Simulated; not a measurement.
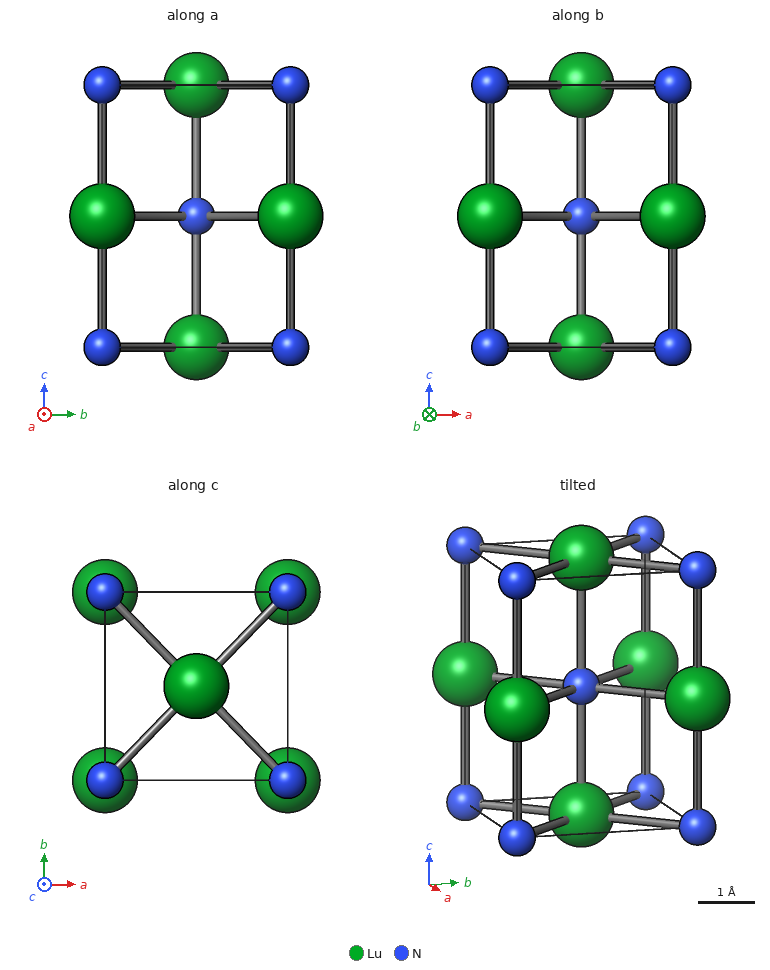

The image is a ball-and-stick drawing of a crystal, viewed along the a axis, along the b axis, along the c axis and slightly off an axis. The conventional unit cell is drawn as a box.

Lattice parameters: a = 3.313 Å, b = 3.414 Å, c = 4.757 Å, α = 90.00°, β = 90.00°, γ = 90.00°. Put a along x and b in the xy plane.

Question: Write the structure as a POSCAR file.

Answer:
```
Lu N
1.0
     3.313    0.000    0.000
     0.000    3.414    0.000
     0.000    0.000    4.757
Lu N
2 2
Direct
  0.5000 0.5000 0.0000
  0.0000 0.0000 0.5000
  0.0000 0.0000 0.0000
  0.5000 0.5000 0.5000
```

Starting structure: a structure type known for this compound. The cell was then strained or its atoms displaced on purpose. It went into a calculation with the program.

Cost: the HSE06 single point behind this (2 atoms in its input) needed 46 s (wall time) on 4 threads of Arm Neoverse V1, with a peak memory of 2.1 GiB. The host was shared with other jobs. The program was a development build.
